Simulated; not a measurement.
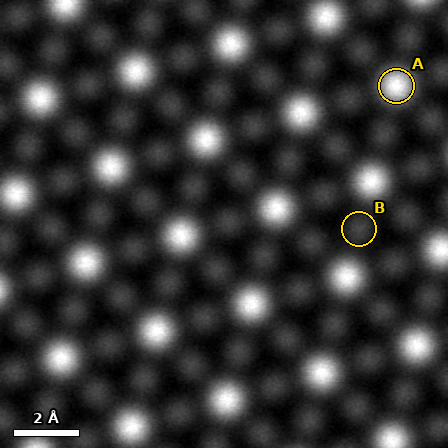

Integrated-DPC-like image of YRh2 (Fd-3m, No. 227) along [111]. Simulated as the projected potential of neutral atoms (B = 0.5 Å²) blurred by a 0.76 Å probe, the thin-sample limit of integrated differential phase contrast. Shot noise and a slight drift were added. Structure used: the geometry given to an electronic-structure calculation, possibly off equilibrium.

```cif
data_structure
_symmetry_space_group_name_H-M 'P 1'
_symmetry_Int_Tables_number 1
_cell_length_a 7.5511
_cell_length_b 7.5511
_cell_length_c 7.5511
_cell_angle_alpha 90.000
_cell_angle_beta 90.000
_cell_angle_gamma 90.000
_cell_volume 430.56
loop_
_atom_site_label
_atom_site_type_symbol
_atom_site_fract_x
_atom_site_fract_y
_atom_site_fract_z
_atom_site_occupancy
Y1 Y 0.25000 0.25000 0.25000 1
Y2 Y 0.50000 0.00000 0.50000 1
Rh1 Rh 0.12500 0.62500 0.12500 1
Rh2 Rh 0.12500 0.87500 0.37500 1
Rh3 Rh 0.37500 0.62500 0.37500 1
Rh4 Rh 0.37500 0.87500 0.12500 1
Y3 Y 0.25000 0.75000 0.75000 1
Y4 Y 0.50000 0.50000 0.00000 1
Rh5 Rh 0.12500 0.12500 0.62500 1
Rh6 Rh 0.12500 0.37500 0.87500 1
Rh7 Rh 0.37500 0.12500 0.87500 1
Rh8 Rh 0.37500 0.37500 0.62500 1
Y5 Y 0.75000 0.25000 0.75000 1
Y6 Y 0.00000 0.00000 0.00000 1
Rh9 Rh 0.62500 0.62500 0.62500 1
Rh10 Rh 0.62500 0.87500 0.87500 1
Rh11 Rh 0.87500 0.62500 0.87500 1
Rh12 Rh 0.87500 0.87500 0.62500 1
Y7 Y 0.75000 0.75000 0.25000 1
Y8 Y 0.00000 0.50000 0.50000 1
Rh13 Rh 0.62500 0.12500 0.12500 1
Rh14 Rh 0.62500 0.37500 0.37500 1
Rh15 Rh 0.87500 0.12500 0.37500 1
Rh16 Rh 0.87500 0.37500 0.12500 1
```

Q: What lies under each ring?

A: Rh + 2 Y (2 Y and 1 Rh per 13.08 Å along the beam; the brightest kind). B: Rh (1 Rh per 13.08 Å along the beam; about 25 % of the brightest peak). Brightness is counted from the darkest point of the image.

Cost: the PBEsol single point behind this (6 atoms in its input) needed 1.9 s (wall time) on 8 threads (processor not recorded). Command: `dft run input.yaml --threads 8 --pin off --max-ram 12288MiB --backend cpu --events-out ev --progress --plain --runs-dir out`. The program was a development build.
